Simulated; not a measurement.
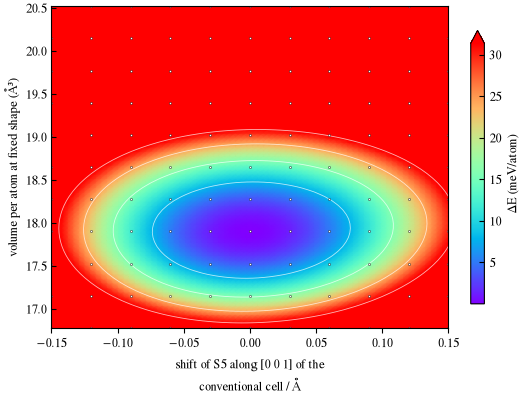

ThSO (P4/nmm, No. 129; 6 atoms in the cell). 
- The energy is mapped over a free internal coordinate and the cell.
- Coordinates scanned: (1) shift of S5 along [0 0 1] of the conventional cell, Cartesian (0 0 1), its symmetry partners moved as symmetry demands (measured in the relaxed cell); (2) volume per atom at fixed shape.
- Nothing is relaxed (all other coordinates fixed).
- The scan uses an 11 × 11 grid.
- Points are written as (first, second).
- Energies: meV/atom, counted from the lowest grid point.
- Level of theory: DFT PBE, scalar-relativistic, plane waves, PAW. Settings: cutoff 420 eV, k-mesh 8×8×4 in the order of the run's cell vectors, gaussian smearing 0.05 eV, no spin polarisation.

Drawn: a smooth colour map with a few white contour lines, dots at the grid points, one colour for all values above the top of the scale. Between grid points the surface is interpolated.

Where is the minimum, and how stiff is the well along each coordinate?

The interpolated minimum is at the first coordinate ≈ 0.000 Å, volume per atom at fixed shape ≈ 17.900 Å³. The curvatures there are about 17 eV/Å² and 0.3 eV/(Å³)², with a cross term of about −0.09 eV/(Å·Å³) (per cell of 6 atoms). Round the minimum the two coordinates are nearly uncoupled.

The run behind this (6 atoms in its input) took 5.9 min (wall time) on 4 threads of Arm Neoverse V1. Launch command: `dft run input.yaml --threads 4 --pin off --max-ram 10240MiB --backend cpu --events-out ev --progress --plain --runs-dir out`. The host was shared, and the program was a development build.
